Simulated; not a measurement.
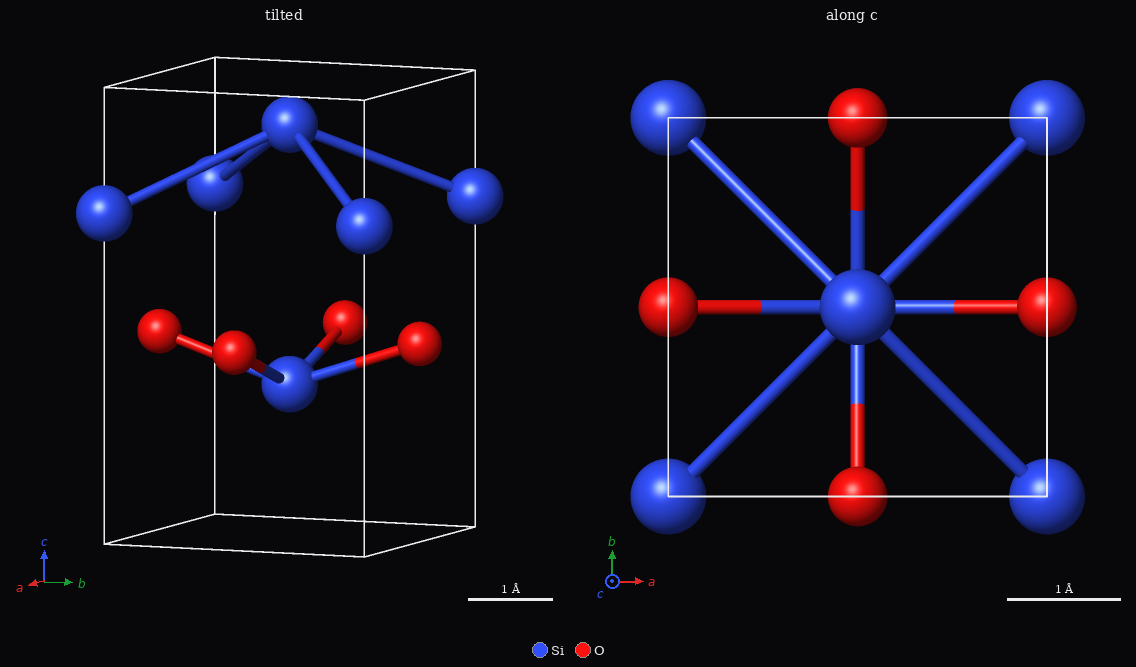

We look at a ball-and-stick model of the crystal slightly off an axis and along the c axis. The conventional unit cell is drawn as a box. Cell: a = 3.37 Å, b = 3.37 Å, c = 5.48 Å, α = 90.00°, β = 90.00°, γ = 90.00°.

The model was built from a random cell made by a generator, so it need not be a real form of the compound. Earlier steps of the study, as a rule a relaxation of our own, may have changed the cell and positions, so they can lie some per cent off the listed ones. It was the input of a calculation with the program.

What is this?

Answer. The stoichiometry is Si3O2. Space group: P4mm (No. 99). Lattice: primitive tetragonal. The cell comprises 1 formula unit: 3 Si, 2 O. Coordination numbers (contacts within bonding distance): Si 4 to 5 (mean 4.7) and O 2.

Setup: DFT PBE, scalar-relativistic, plane waves, PAW; a kinetic-energy cutoff of 420 eV, Brillouin-zone sampling on a 12×12×8 mesh, Gaussian smearing of 0.1 eV, no spin polarisation.

Is the electronic structure metallic or gapped?

Answer. No gap: in this calculation bands cross the Fermi level.

How are the electrons shared out in a Bader analysis?

Answer. Si -0.03 to +2.39 e; O -1.57 e.

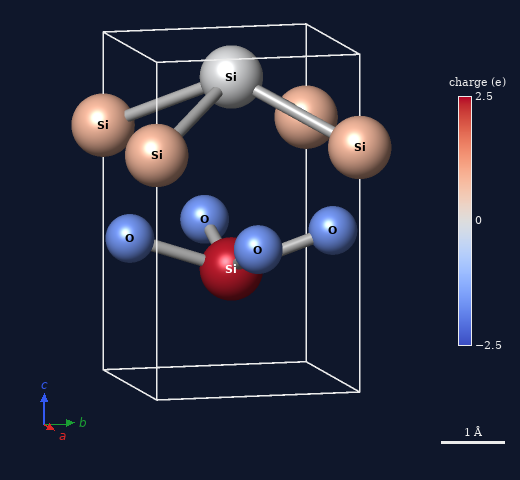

The atoms coloured by those charges. The run's cell of 5 atoms is drawn.

Is this an equilibrium geometry for the method given?

Answer. Yes. All forces vanish to within 0.01 eV/Å. The pressure is 0.0 GPa, close to zero.

Cost: the PBE single point behind this (5 atoms in its input) took 3.3 min of wall time on one thread of Intel Xeon at 2.5 GHz (Skylake/Cascade Lake), with a peak memory of 0.49 GiB. Launch command: `dft run input.yaml --threads 1 --pin off --max-ram 2560MiB --backend cpu --events-out ev --progress --plain --runs-dir out`. The host was shared, and the program was a development build.
